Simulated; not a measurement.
```
Si O
1.0
     2.72506    0.00000    0.00000
     0.00000    3.37022    0.00000
     0.00000    0.00000   38.16024
Si O
2 4
Direct
  0.50000 0.50000 0.25968
  0.00000 0.00000 0.31684
  0.00000 0.50000 0.23527
  0.00000 0.50000 0.30142
  0.50000 0.00000 0.34124
  0.50000 0.00000 0.27510
```

A structure generated by program, which may or may not match a known phase.

Level of theory: DFT PBE+D3(BJ), scalar-relativistic, plane waves, PAW.

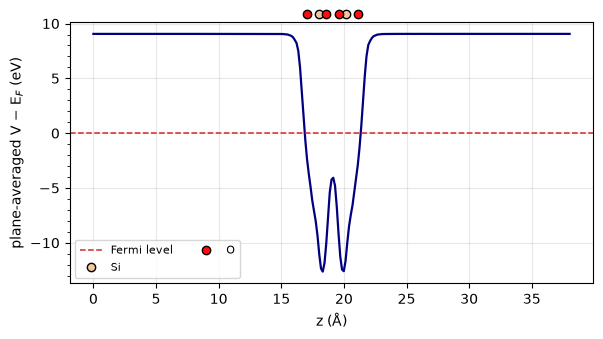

SiO2. Plane average of the electrostatic potential (local pseudopotential plus Hartree) felt by an electron across the slab. Circles mark the heights of the atoms.

How far above the Fermi level of the calculation is the vacuum level?

9.1 eV. The slab has a gap, so where the Fermi level lies in it, or at its edge, is a convention, and this isn't a work function in the metallic sense.

What are the slab's thickness and the vacuum gap?

The outermost nuclei are 4.0 Å apart, in 6 atomic planes; the rest of the cell's height, 34.1 Å, is vacuum.

The PBE+D3(BJ) cell relaxation behind this (6 atoms in its input) took 1.8 min on one thread of Intel Xeon 6975P-C (Granite Rapids), with a peak memory of 0.58 GiB. The host was shared, and the program was a development build.
